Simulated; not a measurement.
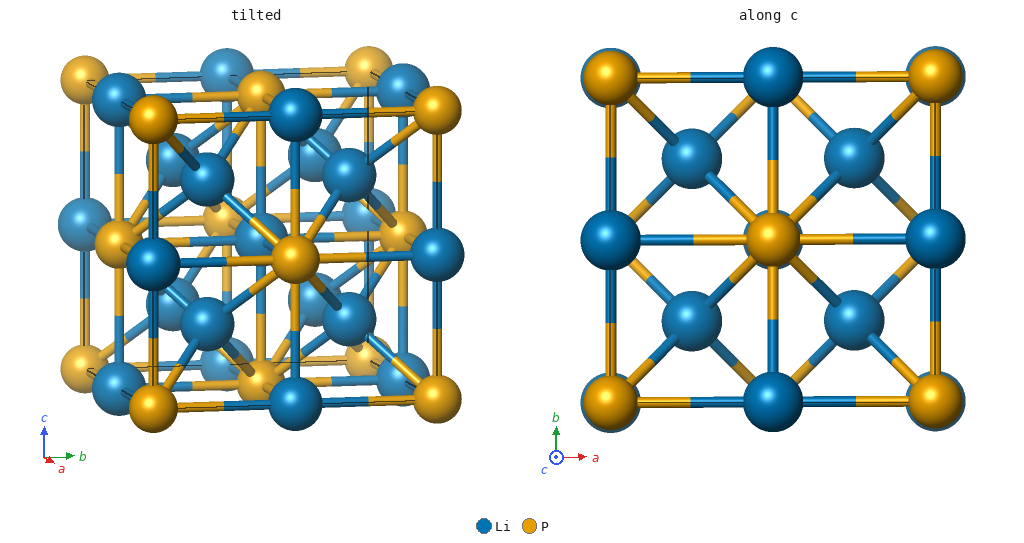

The crystal in a ball-and-stick representation, seen slightly off an axis and along the c axis. The wireframe shows the drawn cell (a repeat of the simulation cell).

Li3P, a = 5.931 Å, b = 5.931 Å, c = 5.931 Å, α = 90.00°, β = 90.00°, γ = 89.71°. Strictly the space group is Immm (No. 71, within 0.01 Å). It is a distorted form of a face-centred cubic structure, space group Fm-3m (No. 225) within 0.25 Å: D0₃ (BiF₃ or Fe₃Al type). Provenance: a structure type filled with these elements by a generator (whether the compound takes this form wasn't checked). The cell was then strained or its atoms displaced on purpose. An electronic-structure calculation with the program was run on it.

This one geometry was computed with an electronic-structure code (DFT, plane waves, PAW) at three levels of theory: r2SCAN, HSE06 and PBE. It was relaxed with r2SCAN and then strained.

How does the band gap change with the level of theory?

Answer. PBE: a gap of 1.50 eV, indirect; r2SCAN: a gap of 1.92 eV, indirect; HSE06: a gap of 2.14 eV, indirect.

Collect the results in a table.

Answer.
| level | cutoff (eV) | k-mesh of the run's cell | gap (eV) | pressure (GPa) |
| --- | --- | --- | --- | --- |
| r2SCAN | 500 | 8×8×8 | 1.92 | 0.0 |
| HSE06 | 420 | 6×6×6 | 2.14 | -0.7 |
| PBE | 420 | 8×8×8 | 1.50 | 0.1 |

Gaps are taken on the k-mesh, the band path or extra points of each run.

Wall-clock times with 4 atoms in the input: PBE single point, 2 s; r2SCAN single point, 5.3 s; HSE06 single point, 62 s. They ran on 2 threads (processor not recorded). Each time covers all that its run computed. The program was a development build.
